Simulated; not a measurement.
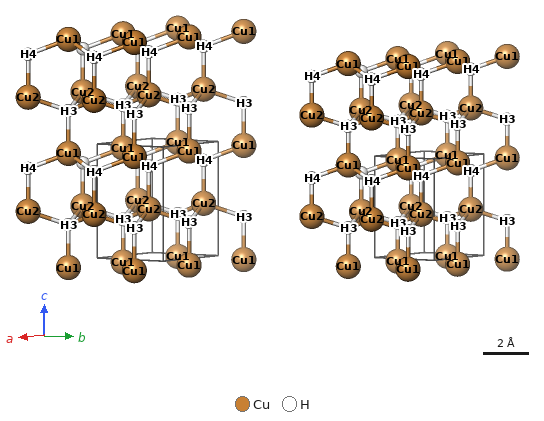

Two geometries of crystalline CuH (a generated structure, set up in P6_3mc), drawn at one scale. One is the start of a relaxation, the other its converged end. Style: ball-and-stick. Shown: the cell of the calculation, repeated 3 × 2 × 2 with one cell outlined, from a free direction.

Level of theory: DFT, PBE, PAW with the program's default frozen-core files, scalar-relativistic. Settings: plane-wave cutoff 420 eV; k-point mesh 12 × 12 × 7; occupations fermi dirac; smearing width 0.05 eV; no spin polarisation; cell and atoms relaxed; force threshold 0.005 eV/Å; at most 80 steps.

**Which geometry has the lower energy?**

The right one is the relaxed one. Case: cell and atoms relaxed from a first guess. The largest moves relative to the cell, 0.011 Å, are those of Cu1, Cu2, H3 and H4. Cu1 goes along −c. Largest moves by element: Cu 0.011 Å, H 0.011 Å. Cell: a = b 3.159 → 2.861 Å (−9.4 %), c 5.149 → 4.574 Å (−11.2 %). Volume −27.1 %. Some distances before and after: Cu1–H3 1.936 → 1.742 Å, Cu1–H4 1.932 → 1.740 Å. The space group stays P6_3mc (No. 186). Over 6 accepted moves (8 points after the start) the energy falls by 213 meV per atom. Largest force component: 0.025 eV/Å at the start, under 0.0001 eV/Å at the end. The pressure goes from −16.85 to 0.00 GPa. At 2 points the geometry stayed and the basis and grid were re-selected for the new cell (energy shift of 2.6 meV per atom at most each time).

Timing: the run behind this (4 atoms in its input) needed 57 s of wall time on one thread (processor not recorded). The program was a development build.
